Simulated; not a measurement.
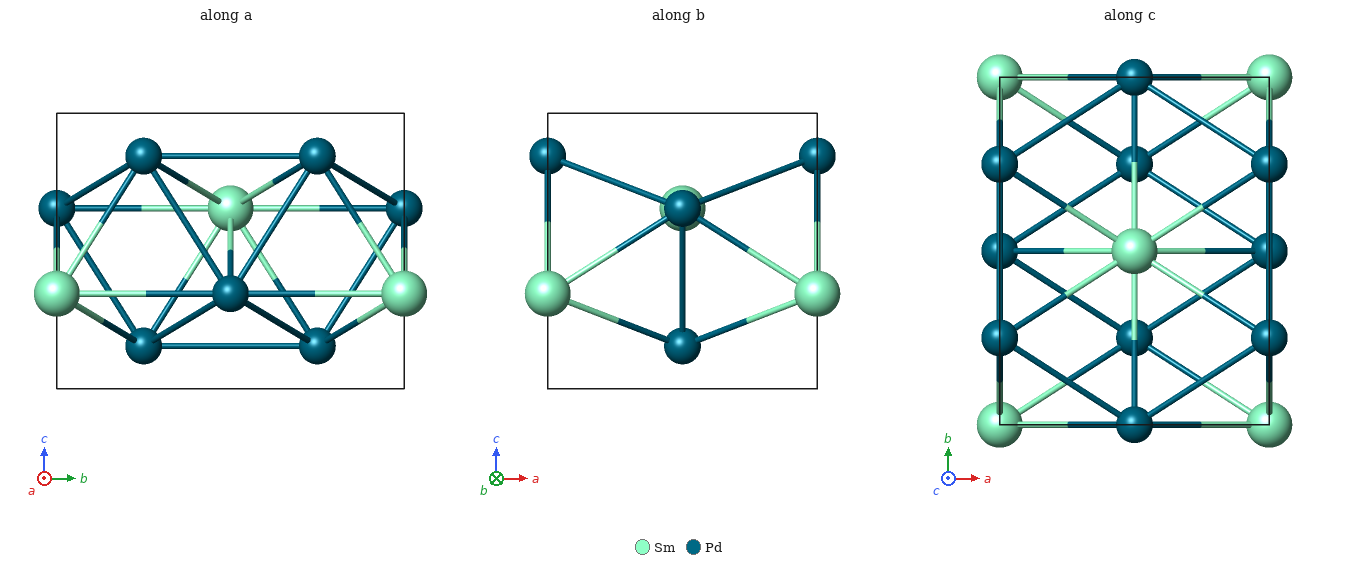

A ball-and-stick rendering, viewed along the a axis, along the b axis and along the c axis. The lines enclose the conventional unit cell; boundary atoms appear with their images.

Lattice parameters: a = 4.7590 Å, b = 6.1303 Å, c = 4.8567 Å, α = 90.000°, β = 90.000°, γ = 90.000°.

Reconstruct the structure as a CIF with its space group and independent sites, with free fractional coordinates to two decimals.

Answer.
```cif
data_structure
_symmetry_space_group_name_H-M 'P m m n :1'
_symmetry_Int_Tables_number 59
_cell_length_a 4.7590
_cell_length_b 6.1303
_cell_length_c 4.8567
_cell_angle_alpha 90.000
_cell_angle_beta 90.000
_cell_angle_gamma 90.000
_cell_volume 141.69
loop_
_atom_site_label
_atom_site_type_symbol
_atom_site_symmetry_multiplicity
_atom_site_Wyckoff_symbol
_atom_site_fract_x
_atom_site_fract_y
_atom_site_fract_z
_atom_site_occupancy
Sm1 Sm 2 a 0.00 0.00 0.34 1
Pd1 Pd 2 b 0.50 0.00 0.66 1
Pd2 Pd 4 e 0.00 0.25 0.84 1
```

Shown is a generated cell, made by putting these elements into a known structure type (the compound may or may not exist in this form), as it stood before any relaxation. It went into a calculation with the program.

At this level of theory the cell isn't at rest (compressed, at 8 GPa), so its distances can differ from those at equilibrium, the more so the softer the solid.

Timing: the run behind this (8 atoms in its input) took 6.2 min on one thread (processor not recorded). The program was a development build.
